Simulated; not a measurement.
Input file:

```
crystal:
  lattice:
    - [0.0412373968, 2.5972743894, 2.5972743894]
    - [2.5972743894, 0.0412373968, 2.5972743894]
    - [2.5972743894, 2.5972743894, 0.0412373968]
  atoms:
    - { symbol: Li, position: [0.0, 0.0, 0.0] }
    - { symbol: Cl, position: [0.5, 0.5, 0.5] }
kpoints:
  mp_grid: { grid: [6, 6, 6] }
  band_path:
    path:
      - [0.0, 0.0, 0.0]
      - [0.5, 0.0, 0.5]
      - [0.625, 0.25, 0.625]
      - [0.375, 0.375, 0.75]
      - [0.5, 0.5, 0.5]
      - [0.5, 0.25, 0.75]
      - [0.0625, 0.0625, 0.119792]
    npoints: 1
hamiltonian:
  xc: hse06
scf:
  occupations: { method: fixed }
  n_extra_bands: 4
output:
  forces: true
  stress: true
  eigenvalues: true
  write_density: true
  write_potential: true
  elf: true
  volumetric_format: npy
```

Command:

```sh
dft run input.yaml --threads 4 --pin off --max-ram 3686MiB --backend cpu --events-out ev --progress --plain --runs-dir out
```

Below, planes, directions and counts refer to the conventional cell (a = 3.61 Å, b = 3.61 Å, c = 9.07 Å, α = 90.00°, β = 90.00°, γ = 120.00°).

Space group R-3m; started from the rocksalt prototype, which need not be the ambient phase; changed on purpose from its base cell (shear 111 strain +2.4%).

All numbers below come from an electronic-structure code, DFT, HSE06, plane waves, PAW.

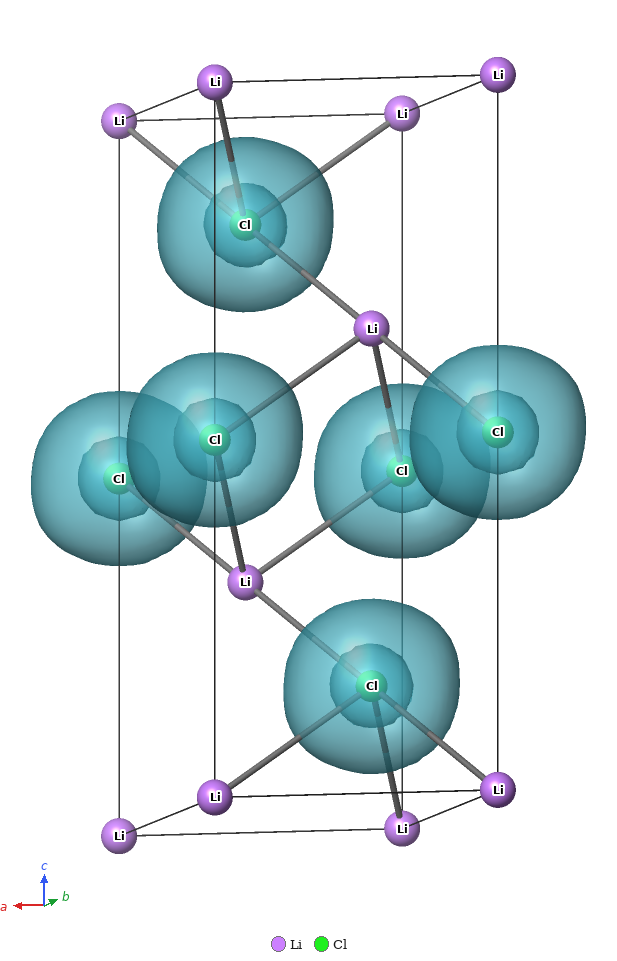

LiCl. Isosurface of the ELF at 0.8 (cyan), seen at an oblique angle. Only the valence region is drawn (cores and ρ < 0.01 e/Å³ removed). Sticks mark near contacts.

Core electrons are frozen (PAW), and the valence fields are smoothed inside the atomic spheres.

> What do the ELF domains correspond to?

The ELF exceeds this value in three regions wrapped around Cl (the valence shell of each), counted in one cell of 6 atoms. Any copies at cell faces, edges or corners count once.

Values along some short contacts:
Li–Cl (2.58 Å): the ELF peaks at about 0.90 in the valence shell of Cl, 0.8 Å from its nucleus, and falls to about 0 next to Li (an ionic contact with no shared pair).

The HSE06 single point behind this (2 atoms in its input) needed 27 s of wall time on 4 threads of Arm Neoverse N1, with a peak memory of 0.84 GiB. The host was shared with other jobs. The program was a development build.
